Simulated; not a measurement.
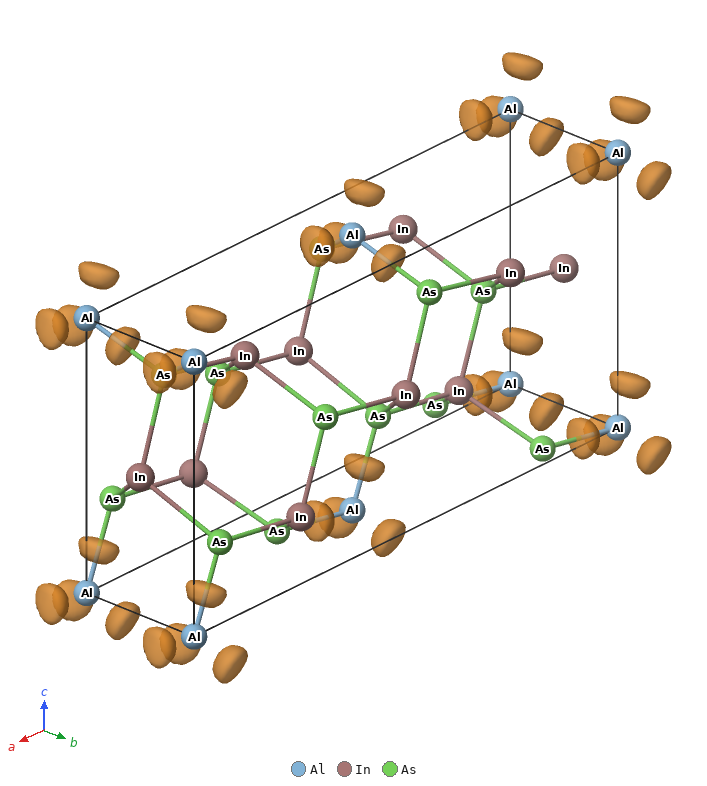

AlIn3As4. Isosurface of the electron localisation function at 0.85 (orange), seen at an oblique angle. Only the valence region is drawn (cores and ρ < 0.01 e/Å³ removed). Sticks mark near contacts.

Space group Cm; started from the ordered alloy on zincblende lattice prototype, which need not be the ambient phase.

Theory: DFT, HSE06, plane waves, PAW.

Question: What do the ELF domains correspond to?

Answer: The surface consists of eight regions between bonded Al–As atoms (shared pairs), counted in one cell of 16 atoms. Any copies at cell faces, edges or corners count once.

Values along some short contacts:
Al–As (2.46 Å): the ELF peaks at about 0.95 between the atoms; localised, covalent bonding. In–As (2.61 Å): the ELF peaks at about 0.80 between the atoms (localised, covalent bonding).

Timing: the HSE06 single point behind this (8 atoms in its input) needed 4.2 min on 4 threads of Arm Neoverse V1, with a peak memory of 3.9 GiB. The host was shared, and the program was a development build.
